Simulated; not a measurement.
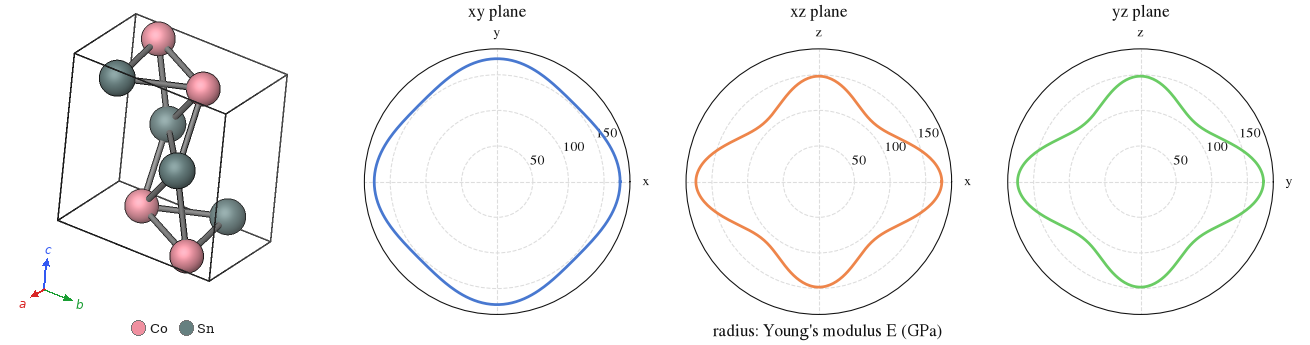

Calculation: elastic stress-strain coefficients at zero temperature from small strains of the given cell, Voigt order xx yy zz yz xz xy, Cartesian axes of the cell vectors; plane waves with PAW datasets, Γ-centred k mesh. Level: PBE, no spin polarisation.

```tsv
setting	value
wave cutoff	420 eV
k mesh	10×10×10
occupations	Fermi–Dirac
smearing width	0.15 eV
ions	relaxed
strain amplitude	0.005
```

Structure:
```yaml
crystal:
  lattice:
    - [-3.19101, 3.19101, 2.75000]
    - [3.19101, -3.19101, 2.75000]
    - [3.19101, 3.19101, -2.75000]
  atoms:
    - { symbol: Co, position: [0.75000, 0.75000, 0.00000] }
    - { symbol: Co, position: [0.25000, 0.25000, 0.00000] }
    - { symbol: Sn, position: [0.16636, 0.33364, 0.50000] }
    - { symbol: Sn, position: [0.83364, 0.66636, 0.50000] }
    - { symbol: Sn, position: [0.33364, 0.83364, 0.16729] }
    - { symbol: Sn, position: [0.66636, 0.16636, 0.83271] }
```

Figure. Young's modulus as a function of direction in the xy, xz and yz planes for CoSn₂, space group I4/mcm (No. 140) (cell built by us, not taken from a database). The cell is drawn beside the plot.

Over all directions E runs from 111 to 173 GPa, a ratio of 1.56. E is 173 GPa along x, 173 GPa along y and 148 GPa along z, and 114 GPa along the body diagonal x + y + z. The Hill averages are K = 98 GPa and G = 53 GPa, Poisson's ratio 0.27; K/G = 1.87.

Limits of the calculation: metal sensitive to the k mesh; no spin polarisation, a magnetic state may lie lower.

Input file:
```
crystal:
  lattice:
    - [-3.1910069963, 3.1910069963, 2.7500021089]
    - [3.1910069963, -3.1910069963, 2.7500021089]
    - [3.1910069963, 3.1910069963, -2.7500021089]
  atoms:
    - { symbol: Co, position: [0.75, 0.75, 0.0] }
    - { symbol: Co, position: [0.25, 0.25, 0.0] }
    - { symbol: Sn, position: [0.1663554924, 0.3336445076, 0.5] }
    - { symbol: Sn, position: [0.8336445076, 0.6663554924, 0.5] }
    - { symbol: Sn, position: [0.3336445076, 0.8336445076, 0.1672890151] }
    - { symbol: Sn, position: [0.6663554924, 0.1663554924, 0.8327109849] }
basis:
  ecutwfc: 420
kpoints:
  mp_grid: { grid: [10, 10, 10] }
hamiltonian:
  xc: pbe
scf:
  occupations: { method: fermi_dirac, width: 0.15 }
output:
  forces: true
  stress: true
  eigenvalues: true
elastic:
  mode: relaxed_ion
  amplitude: 0.005
  stencil: two_point
```

Command:
```bash
dft run input.yaml --threads 4 --pin off --max-ram 8192MiB --backend cpu --events-out ev --progress --plain --runs-dir out
```

A run of the PBE elastic-constant calculation behind this (6 atoms in its input) needed 7.4 min of wall time on 4 threads of Intel Xeon Platinum 8488C (Sapphire Rapids), with a peak memory of 1.7 GiB. The host was shared with other jobs. The program was a development build.
